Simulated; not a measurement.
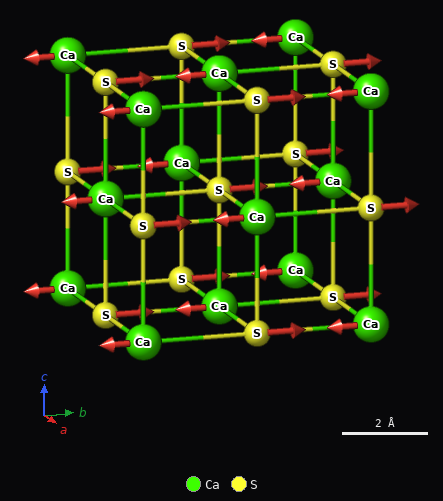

One vibrational mode of crystalline CaS (a generated structure) at the zone centre. The red arrows are the displacements of the atoms (eigenvector over the root of the mass), of arbitrary overall length and sign. The picture is a ball-and-stick view of the conventional cell (4 times the calculation's cell), seen slightly off an axis. Lengths and directions refer to the drawn axes.

These are results of an electronic-structure code, DFT PBE, scalar-relativistic, plane waves, PAW, not measurements.

The input:
```yaml
crystal:
  lattice:
    - [0.0, 2.8558081102, 2.8558081102]
    - [2.8558081102, 0.0, 2.8558081102]
    - [2.8558081102, 2.8558081102, 0.0]
  atoms:
    - { symbol: Ca, position: [0.0, 0.0, 0.0] }
    - { symbol: S, position: [0.5, 0.5, 0.5] }
basis:
  ecutwfc: 420
kpoints:
  mp_grid: { grid: [8, 8, 8] }
hamiltonian:
  xc: pbe
scf:
  occupations: { method: fixed }
output:
  eigenvalues: true
phonons:
  method: dfpt
  dielectric: true
  rigid_motions: translations
  eigenvectors: true
  qmesh: [4, 4, 4]
  temperatures: { t_max: 1000, t_step: 100 }
  qpath:
    path:
      - [[0.0, 0.0, 0.0], [0.5, 0.0, 0.5], [0.625, 0.25, 0.625]]
      - [[0.375, 0.375, 0.75], [0.0, 0.0, 0.0], [0.5, 0.5, 0.5], [0.5, 0.25, 0.75], [0.5, 0.0, 0.5]]
    npoints: 8
```

Launched with:
```bash
dft run input.yaml --threads 1 --pin off --max-ram 2560MiB --backend cpu --events-out ev --progress --plain --runs-dir out
```

Frequencies are those without the non-analytic (LO–TO) term.

Question: What mode is this, and where does it lie in the spectrum?

Answer: This is the T₁u mode (triply degenerate; one member of the set is drawn) at 26.6 meV, the only optical level, infrared-active by symmetry. The S sublattice moves against the Ca sublattice, along b; it stretches the shortest Ca–S bonds (2.86 Å); the kinetic energy is shared as S 56 %, Ca 44 %. Its infrared intensity is 22 (D/Å)²/amu for the set. The value is the transverse one; the longitudinal partner lies at 336 cm⁻¹.

Run time: the PBE phonon run behind this took 1.8 min on one thread of Intel Xeon 6985P-C (Granite Rapids), with a peak memory of 0.93 GiB. The host was shared, and the program was a development build.
